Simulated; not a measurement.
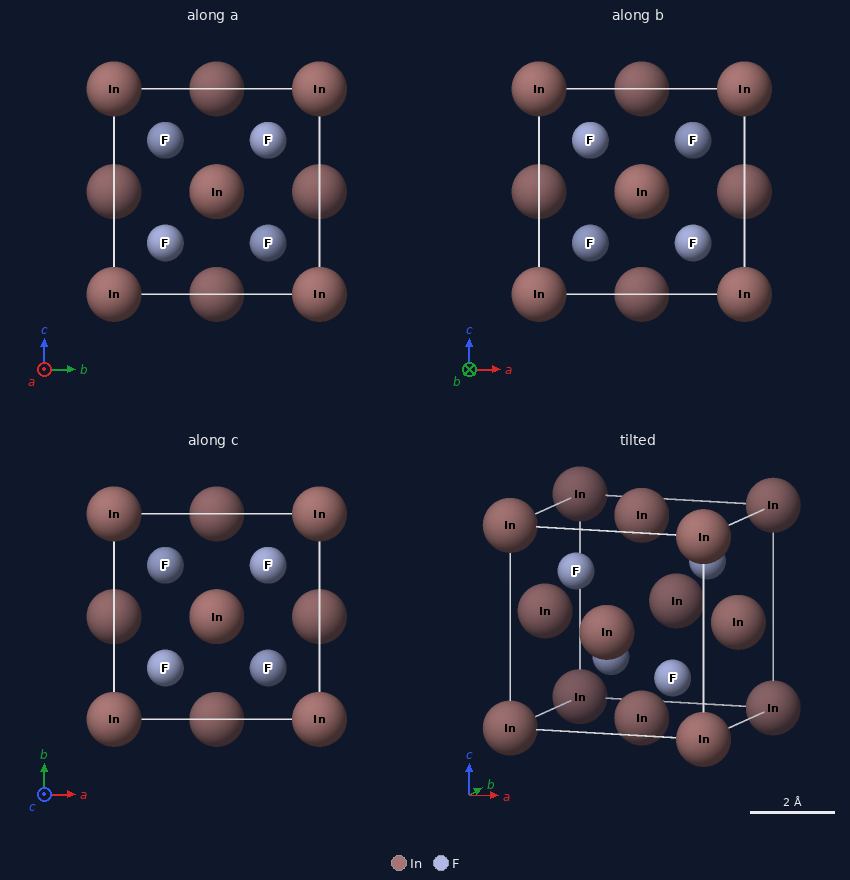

Shown here is a spheres-only view of the crystal, taken along the a axis, along the b axis, along the c axis and slightly off an axis. Thin lines show the conventional unit cell, with boundary atoms drawn in all their periodic places.

Lattice parameters: a = 4.9279 Å, b = 4.9279 Å, c = 4.9279 Å, α = 90.000°, β = 90.000°, γ = 90.000°.

Question: Reconstruct the structure as a CIF in P1 with every atom of the cell.

Answer:
```cif
data_structure
_symmetry_space_group_name_H-M 'P 1'
_symmetry_Int_Tables_number 1
_cell_length_a 4.9279
_cell_length_b 4.9279
_cell_length_c 4.9279
_cell_angle_alpha 90.000
_cell_angle_beta 90.000
_cell_angle_gamma 90.000
_cell_volume 119.67
loop_
_atom_site_label
_atom_site_type_symbol
_atom_site_fract_x
_atom_site_fract_y
_atom_site_fract_z
_atom_site_occupancy
In1 In 0.0000 0.0000 0.0000 1
F1 F 0.2500 0.2500 0.7500 1
In2 In 0.0000 0.5000 0.5000 1
F2 F 0.2500 0.7500 0.2500 1
In3 In 0.5000 0.0000 0.5000 1
F3 F 0.7500 0.2500 0.2500 1
In4 In 0.5000 0.5000 0.0000 1
F4 F 0.7500 0.7500 0.7500 1
```

The initial geometry was a structure type filled with these elements by a generator (whether the compound takes this form wasn't checked). Earlier steps of the study may have refined or changed the cell and positions. It was run through an electronic-structure code as a DFT input.

At this level of theory the cell isn't at rest (compressed, at 45 GPa), so its distances can differ from those at equilibrium, the more so the softer the solid.

Time and hardware: the PBE single point with spin-orbit coupling behind this (2 atoms in its input) took 2.8 s (wall time) on one thread of Intel Xeon Platinum 8375C (Ice Lake), with a peak memory of 0.39 GiB. Launch command: `dft run input.yaml --threads 1 --pin off --max-ram 2560MiB --backend cpu --events-out ev --progress --plain --runs-dir out`. The host was shared, so the time is rough. The program was a development build.
